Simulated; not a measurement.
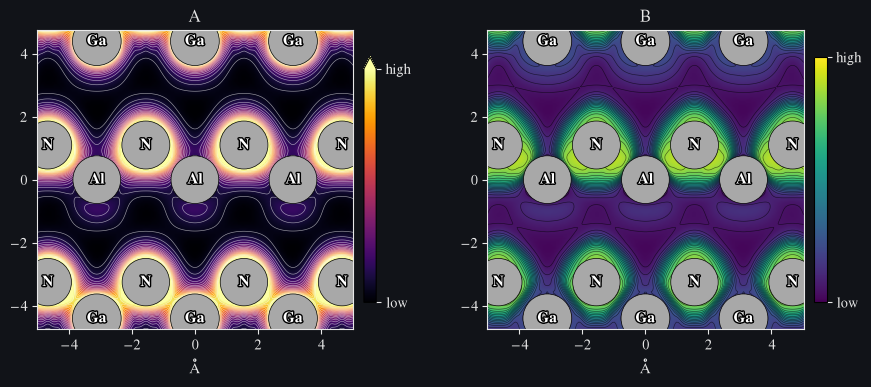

Al$_{3}$GaN$_{4}$: 2 fields on the (010) plane of the conventional cell, with unlabelled colour scales. Grey discs cover the atomic cores.

Space group Amm2; started from the ordered alloy on zincblende lattice prototype, which need not be the ambient phase.

Method: DFT, r2SCAN, plane waves, PAW.

```
Al Ga N
1.0
     3.11363    0.00000    0.00000
     0.00000    6.22706    0.00000
     0.00000    0.00000    8.79753
Al Ga N
6 2 8
Direct
  0.00000 0.00000 0.00013
  0.00000 0.50000 0.50013
  0.50000 0.75046 0.25004
  0.50000 0.25046 0.75004
  0.50000 0.24954 0.25004
  0.50000 0.74954 0.75004
  0.00000 0.00000 0.49984
  0.00000 0.50000 0.99984
  0.50000 0.00000 0.12512
  0.50000 0.50000 0.62512
  0.00000 0.74470 0.37221
  0.00000 0.24470 0.87221
  0.00000 0.25530 0.37221
  0.00000 0.75530 0.87221
  0.50000 0.50000 0.13041
  0.50000 0.00000 0.63041
```

**Match the panels to the quantities (electron localisation function and valence pseudo-density).**

Panel A: valence pseudo-density. Panel B: electron localisation function. From the grid: Al–N (1.91 Å): ρ is about 0.67 e/Å³ halfway; the ELF peaks at about 0.90 between the atoms; a polar covalent bond. Ga–N (1.93 Å): ρ at the midpoint is about 0.76 e/Å³; the ELF peaks at about 0.85 in the valence shell of N, 0.7 Å from its nucleus, and is about 0.45 at the midpoint.

The r2SCAN relaxation behind this (8 atoms in its input) needed 7.1 s of wall time on 4 threads of AMD EPYC 9R45 (Zen 5), with a peak memory of 0.63 GiB. Command: `dft run input.yaml --threads 4 --pin off --max-ram 6451MiB --backend cpu --events-out ev --progress --plain --runs-dir out`. The host was shared, and the program was a development build.
